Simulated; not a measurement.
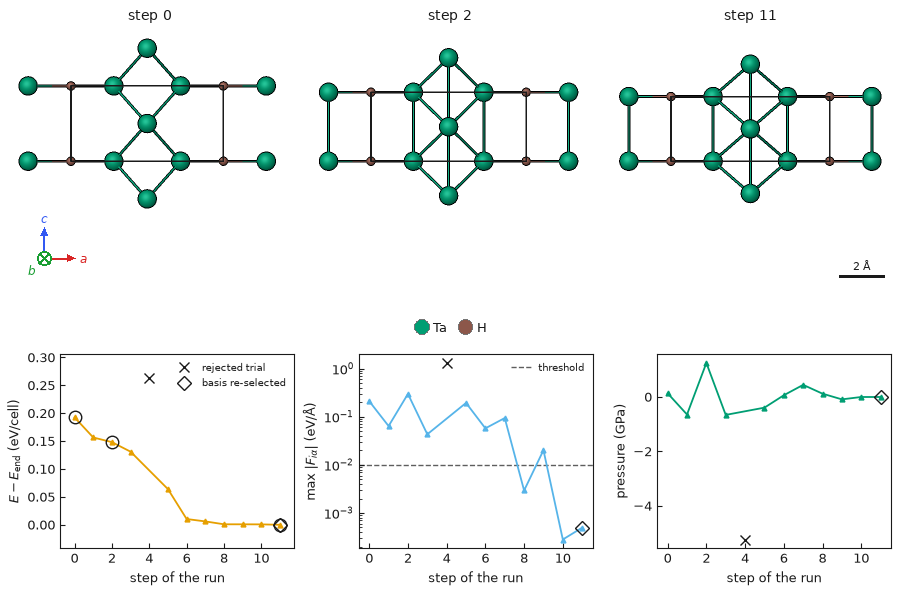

Frames of a relaxation of solid Ta₂H (a generated structure, set up in P4_2/mmc), marked on the history of the run. Style: ball-and-stick. Shown: the cell of the calculation, along the b axis.

Theory: DFT PBE, scalar-relativistic, plane waves, PAW. Set-up: plane-wave cutoff 420 eV; k-point mesh 6 × 6 × 12; occupations gaussian; smearing width 0.1 eV; no spin polarisation; cell and atoms relaxed; force threshold 0.01 eV/Å; at most 80 steps.

> What happens along the run?

Over 9 accepted moves (11 points after the start) the energy falls by 0.193 eV per cell of the calculation. The largest force component goes from 0.21 to 0.0005 eV/Å. Pressure: 0.13 GPa at the start and 0.00 GPa at the end. The line search rejected the trial step at point 4 of the run, counted from 0. The SCF was repeated once at an unchanged geometry on a basis and grid sized afresh for the cell, which shifted the energy by 0.7 meV per cell of the calculation at most. The largest moves relative to the cell, 0.11 Å, are those of Ta atoms. H stays in place. Cell: a = b 6.799 → 7.079 Å (+4.1 %), c 3.359 → 2.884 Å (−14.1 %). Volume −6.9 %. Among the contacts that change: Ta–Ta 3.359 → 2.884 Å, Ta–Ta 2.978 → 3.320 Å, Ta–Ta 2.693 → 2.755 Å, H–Ta 1.911 → 1.880 Å. Bond angles that change, for instance: Ta–Ta–Ta 77.2° → 63.1°, Ta–Ta–Ta 67.1° → 74.1°, Ta–Ta–Ta 112.9° → 105.9°. The space group stays P4_2/mmc (No. 131). The run took 5.1 min on 1 thread of Intel(R) Xeon(R) Platinum 8259CL CPU @ 2.50GHz (Skylake/Cascade Lake), on a shared host, peak memory 0.63 GiB. From step 0 to 2: Ta atoms move most (0.05 Å), volume −5.1 %, energy −44.4 meV per cell of the calculation. From step 2 to 11: Ta atoms move most (0.05 Å), volume −2.0 %, energy −0.148 eV per cell of the calculation.

```csv
step,"E − E(0), meV/atom","largest force component, eV/Å","pressure, GPa","volume, Å³/atom",note
0,0.00,0.2107,0.13,25.883,
1,-6.01,0.0641,-0.65,25.508,
2,-7.41,0.2988,1.25,24.574,
3,-10.26,0.0432,-0.66,24.862,
4,11.85,1.3134,-5.23,25.074,rejected
5,-21.45,0.1940,-0.39,24.510,
6,-30.38,0.0575,0.06,24.004,
7,-31.09,0.0941,0.44,23.858,
8,-31.96,0.0029,0.12,24.039,
9,-31.96,0.0202,-0.09,24.107,
10,-31.98,0.0003,0.00,24.088,
11,-32.11,0.0005,0.00,24.088,"same geometry, new basis"
```
